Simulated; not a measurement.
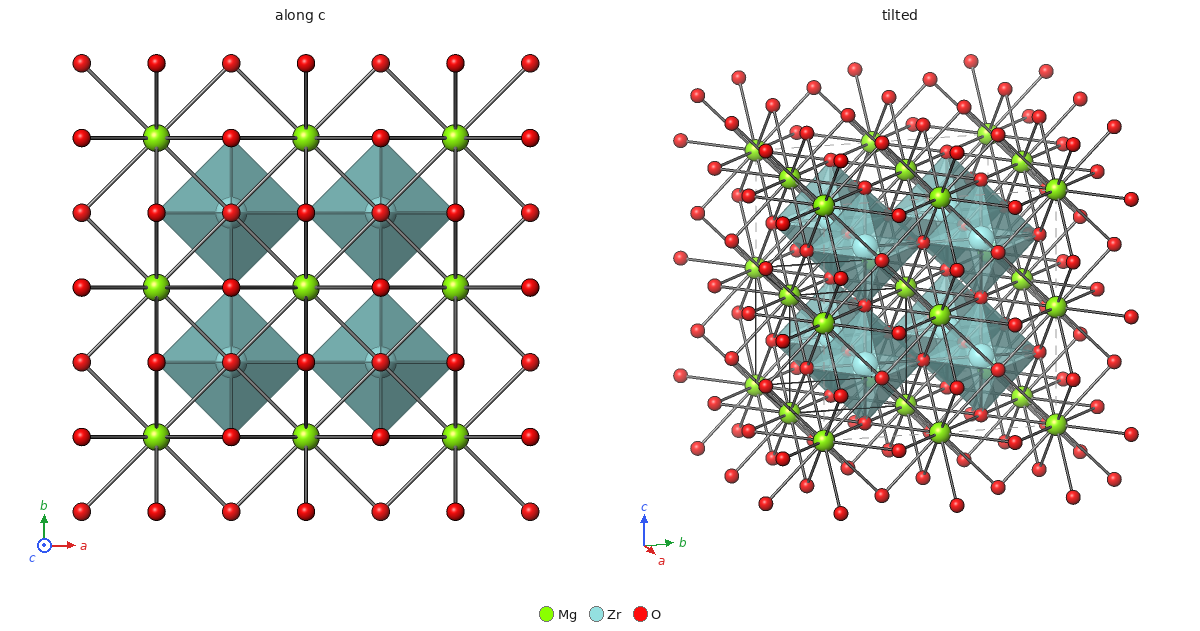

Shown here is a polyhedral view of the crystal, taken along the c axis and slightly off an axis. The structure is repeated 2×2×2 times; solid lines mark one simulation cell. Some neighbours outside the box are added.

This input was run:
```yaml
crystal:
  lattice:
    - [4.083321319, 0.0, 0.0]
    - [0.0, 4.083321319, 0.0]
    - [0.0, 0.0, 4.083321319]
  atoms:
    - { symbol: Mg, position: [0.0, 0.0, 0.0] }
    - { symbol: Zr, position: [0.5, 0.5, 0.5] }
    - { symbol: O, position: [0.5, 0.5, 0.0] }
    - { symbol: O, position: [0.5, 0.0, 0.5] }
    - { symbol: O, position: [0.0, 0.5, 0.5] }
kpoints:
  mp_grid: { grid: [4, 4, 4] }
  band_path:
    path: [[0.0, 0.0, 0.0], [0.0, 0.5, 0.0], [0.5, 0.5, 0.0], [0.5, 0.5, 0.5]]
    npoints: 1
hamiltonian:
  xc: hse06
scf:
  occupations: { method: fixed }
  n_extra_bands: 5
output:
  forces: true
  stress: true
  eigenvalues: true
```

Level of theory and settings: DFT, HSE06, plane waves, PAW, plane waves up to 420 eV, 4×4×4 k-mesh, no spin polarisation.

Question: Metal or not?

Answer: A semiconductor at this level, with a gap of 2.01 eV, indirect; the smallest direct gap is 2.52 eV.

Question: What is the computed pressure?

Answer: The computed pressure is -1.8 GPa (stretched: it would shrink).

It goes back to a structure type filled with these elements by a generator (whether the compound takes this form wasn't checked). Earlier steps of the study may have refined or changed the cell and positions. The program was used for an electronic-structure calculation on it.

Run time: the HSE06 single point behind this (5 atoms in its input) took 18 s on one NVIDIA H100 GPU, with 2 threads of AMD EPYC 7R13 (Zen 3). The host was shared, and the program was a development build.
